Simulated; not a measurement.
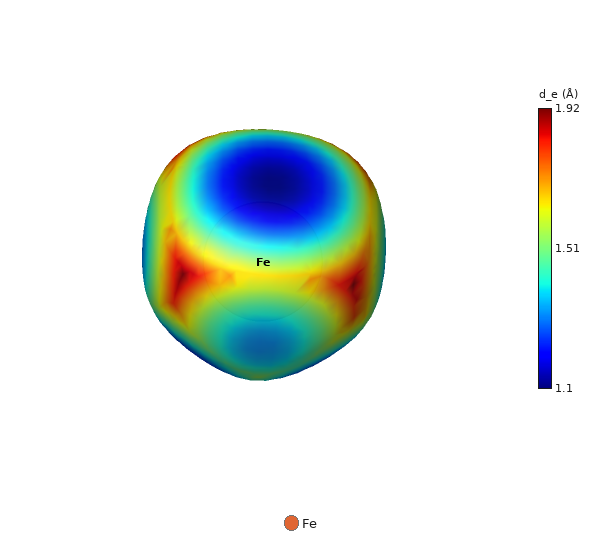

Hirshfeld surface computed for one Fe atom in Fe in space group I4/mmm, coloured by d_e.

The surface is where the fragment's share of the procrystal density (the sum of the densities of spherically averaged neutral Hartree-Fock atoms) equals one half. d_i and d_e are the distances from the surface to the nearest nucleus inside and outside.

Source of the atomic positions: the geometry relaxed with the program, DFT PBEsol, scalar-relativistic, plane waves, PAW; the starting structure was generated, so it need not be a known form of this composition.

```cif
data_structure
_symmetry_space_group_name_H-M 'I4/mmm'
_symmetry_Int_Tables_number 139
_cell_length_a 2.4483
_cell_length_b 2.4483
_cell_length_c 7.2606
_cell_angle_alpha 90.000
_cell_angle_beta 90.000
_cell_angle_gamma 90.000
_cell_volume 43.52
loop_
_atom_site_label
_atom_site_type_symbol
_atom_site_symmetry_multiplicity
_atom_site_Wyckoff_symbol
_atom_site_fract_x
_atom_site_fract_y
_atom_site_fract_z
_atom_site_occupancy
Fe1 Fe 4 e 0.50000 0.50000 0.35188 1
```

What is the shortest distance from the fragment to an atom outside it?

Answer. Fe–Fe, 2.15 Å.

How is the surface shared among contacts (nearest atom inside ··· nearest atom outside)?

Answer. Fe···Fe 100 %. The surface faces 9 neighbours with more than 2 % of its area each: 9 Fe.

Give the size and shape of the surface.

Answer. It encloses about 6.6 Å³, has an area of about 17 Å² and a globularity of 0.99 (1 for a sphere).

The PBEsol cell relaxation behind this (2 atoms in its input) took 5.9 min of wall time on one thread (processor not recorded). The program was a development build.
